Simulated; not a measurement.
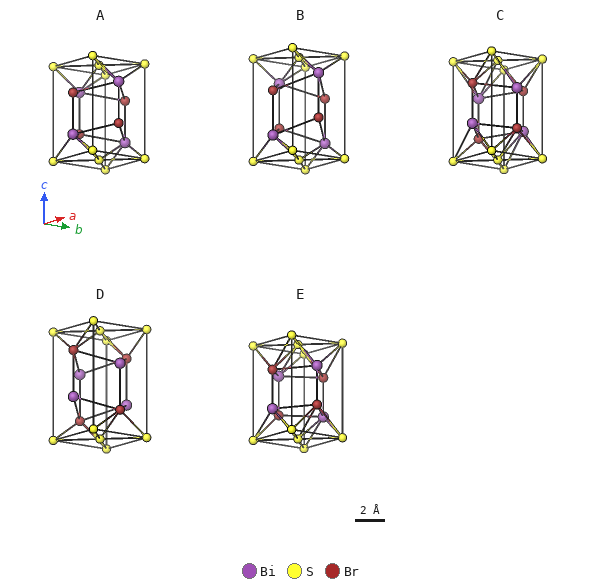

5 geometries from one relaxation of crystalline BiSBr (built on the LiBeP-129 type type), in shuffled order. The picture is a ball-and-stick view of the cell of the calculation, seen from a free direction.

Method: DFT, PBEsol, plane waves, PAW. Set-up: plane-wave cutoff 420 eV; k-point mesh 4 × 4 × 4; occupations fermi dirac; smearing width 0.03 eV; no spin polarisation; cell and atoms relaxed; force threshold 0.01 eV/Å; at most 120 steps.

Question: Put them in the order of the run, from the start to the converged end.

Answer: D, C, E, A, B. They are steps 0, 2, 4, 6, 11, at +1282 meV per atom, +899 meV per atom, +440 meV per atom, +88.1 meV per atom relative to the last. The largest moves relative to the cell, 1.11 Å, are those of Bi atoms. By element the largest moves are Bi 1.11 Å, Br 1.06 Å. S stays in place. The volume changes by −9.4 %, with a = b 4.691 → 4.587 Å (−2.2 %), c 7.795 → 7.389 Å (−5.2 %). Among the contacts that change: Bi–S 3.613 → 2.738 Å, Br–S 2.894 → 3.519 Å, Bi–Br 3.352 → 3.223 Å, S–S 3.317 → 3.243 Å. The space group stays P4/nmm (No. 129). The energy falls by 1282 meV per atom in 10 accepted moves (11 points after the start). Largest force component: 1.2 eV/Å at the start, 0.0093 eV/Å at the end. Pressure: −6.40 GPa at the start and −0.01 GPa at the end. The SCF was repeated once at an unchanged geometry on a basis and grid sized afresh for the cell, which shifted the energy by 0.4 meV per atom at most. Cost: 26 s on 2 threads of Intel(R) Xeon(R) 6975P-C (Granite Rapids) (shared host), peak memory 0.54 GiB.
